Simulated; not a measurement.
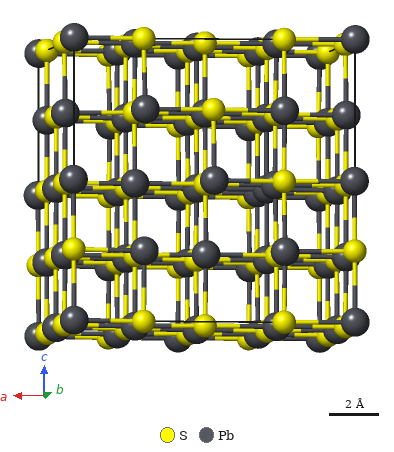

A defect cell of composition S31Pb33 (cell charge +2), before the relaxation. Style: ball-and-stick. Shown: the cell of the calculation (origin shifted), from a free direction.

Level of theory: DFT, PBEsol, PAW, plane waves.

(plane-wave cutoff 420 eV; k-point mesh 1 × 1 × 1; mesh shifted by (0.25, 0.25, 0.25); collinear spin; atoms relaxed in a fixed cell; force threshold 0.03 eV/Å; at most 80 steps)

```
S Pb
1.0
    11.80000    0.00000    0.00000
     0.00000   11.80000    0.00000
     0.00000    0.00000   11.80000
S Pb
31 33
Direct
  0.25104 0.00040 0.00007
  0.25100 0.99795 0.49846
  0.24951 0.50080 0.99745
  0.75067 0.99950 0.99951
  0.74896 0.00162 0.49905
  0.75156 0.50046 0.00232
  0.75059 0.49893 0.50071
  0.00036 0.25018 0.99864
  0.00089 0.25095 0.50139
  0.00157 0.75008 0.99991
  0.99991 0.74947 0.50105
  0.50011 0.24975 0.00075
  0.49767 0.25041 0.49833
  0.50096 0.74908 0.00015
  0.49991 0.75146 0.50168
  0.99921 0.99797 0.25358
  0.00339 0.00278 0.75171
  0.00096 0.49982 0.25052
  0.99961 0.50147 0.74921
  0.50222 0.00312 0.25067
  0.50241 0.99982 0.75045
  0.50235 0.49903 0.24674
  0.49969 0.50043 0.74956
  0.25257 0.24775 0.25211
  0.25085 0.24997 0.75071
  0.24680 0.75106 0.24990
  0.25073 0.75175 0.74970
  0.75133 0.24988 0.24971
  0.75160 0.24913 0.74951
  0.75050 0.74854 0.24693
  0.75211 0.74839 0.75287
  0.24975 0.49886 0.49931
  0.99796 0.99979 0.00243
  0.00072 0.00054 0.50078
  0.99913 0.50258 0.00403
  0.99859 0.50179 0.49615
  0.50235 0.00188 0.99974
  0.49916 0.99849 0.50028
  0.49897 0.49841 0.00063
  0.49862 0.49792 0.50038
  0.24919 0.25020 0.00042
  0.25143 0.24762 0.50071
  0.24644 0.75385 0.99919
  0.25187 0.75116 0.49961
  0.75044 0.25200 0.99794
  0.75070 0.25286 0.49978
  0.74968 0.74867 0.99717
  0.75052 0.75178 0.50197
  0.24760 0.00055 0.24982
  0.24922 0.99935 0.74828
  0.24933 0.50063 0.24963
  0.25142 0.50070 0.75094
  0.74845 0.99947 0.24922
  0.74480 0.99865 0.75074
  0.74926 0.49926 0.25058
  0.75182 0.49838 0.74699
  0.00142 0.24969 0.24917
  0.00064 0.24973 0.75188
  0.99865 0.75014 0.24668
  0.99826 0.74997 0.74887
  0.50145 0.24662 0.25049
  0.50120 0.24969 0.75108
  0.49739 0.75119 0.25267
  0.50084 0.75030 0.75085
```

Question: What does the optimiser find from here?

Answer: Pb40 moves most: 0.20 Å roughly along [3 0 −1]. Largest moves by element: Pb 0.20 Å, S 0.06 Å. The lattice vectors keep their values. Some distances before and after: S3–Pb51 2.976 → 2.773 Å, S7–Pb40 2.973 → 2.774 Å, Pb32–Pb40 2.937 → 3.127 Å, Pb32–Pb51 2.946 → 3.130 Å. Bond angles that change, for instance: Pb40–S22–Pb51 88.5° → 96.9°, Pb44–S27–Pb52 90.1° → 97.6°, S25–Pb52–S27 179.6° → 172.4°. The energy falls by 0.715 eV per cell of the calculation in 4 geometry steps. Largest force component: 1.1 eV/Å at the start, 0.015 eV/Å at the end.

Step by step:

```tsv
step	E − E(0), meV/atom	largest force component, eV/Å
0	0.00	1.1216
1	-10.36	0.1895
2	-10.93	0.0865
3	-11.13	0.0484
4	-11.17	0.0150
```

After the run, drawn alike:

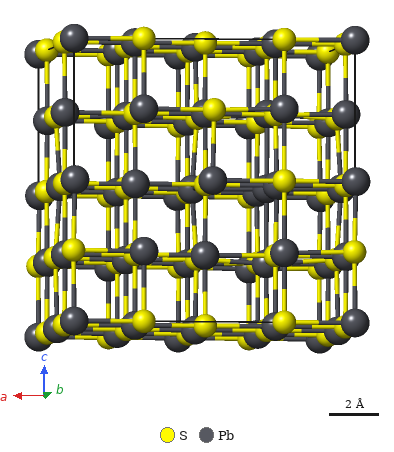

Limits of the set-up: the cell is charged, on a uniform background, and energies carry no finite-size correction.

Timing: the PBEsol relaxation behind this (64 atoms in its input) took 5.8 s of wall time on one NVIDIA GB200 GPU, with 8 threads of Arm Neoverse V2. Command: `dft run in.yaml --threads 8 --pin off --max-ram 118750MiB --runs-dir r --events-out ev --progress --plain --backend cuda --devices 0, --max-vram 170GiB`. The host was shared with other jobs. The program was a development build.
